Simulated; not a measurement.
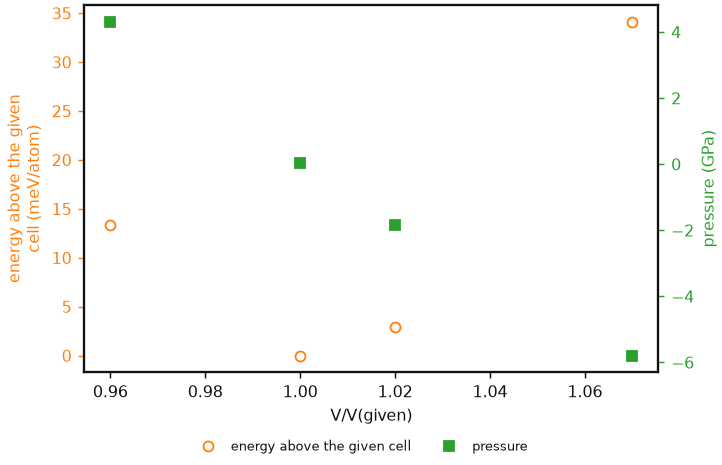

Plotted: energy above the given cell and pressure against V/V(given) for ThP, space group P-6m2 (No. 187) (cell built by us, not taken from a database).

Cell as given: a = 3.966 Å, b = 3.966 Å, c = 3.756 Å, α = 90.00°, β = 90.00°, γ = 120.00°; 2 atoms.

Computed with an electronic-structure code: plane-wave density functional theory, PAW datasets, Gaussian smearing 0.05 eV: equation of state, the given cell scaled in volume with shape and atoms relaxed at each volume (as far as symmetry leaves them free); third-order Birch-Murnaghan fit. Level: r2SCAN, no spin polarisation.

- PAW set: soft_2
- wave cutoff: 500 eV
- k mesh: 10×10×10
- symmetry use: detected

V(given) is 25.58 Å³/atom.

The points at V/V(given) 0.98 and 1.04 are left out of the plot. What values does the calculation give there?

| V/V(given) | energy above the given cell (meV/atom) | pressure (GPa) |
| --- | --- | --- |
| 0.98 | 3.26 | 2.1 |
| 1.04 | 11.60 | −3.5 |

Wall time of the runs with 2 atoms in the input, where recorded: r2SCAN fixed-volume relaxation (5 runs), 35 to 39 s each; r2SCAN single point, 40 s. They ran on 2 threads of Arm Neoverse V1. Each time covers all that its run computed. The hosts were shared, so the times are rough. The program was a development build.
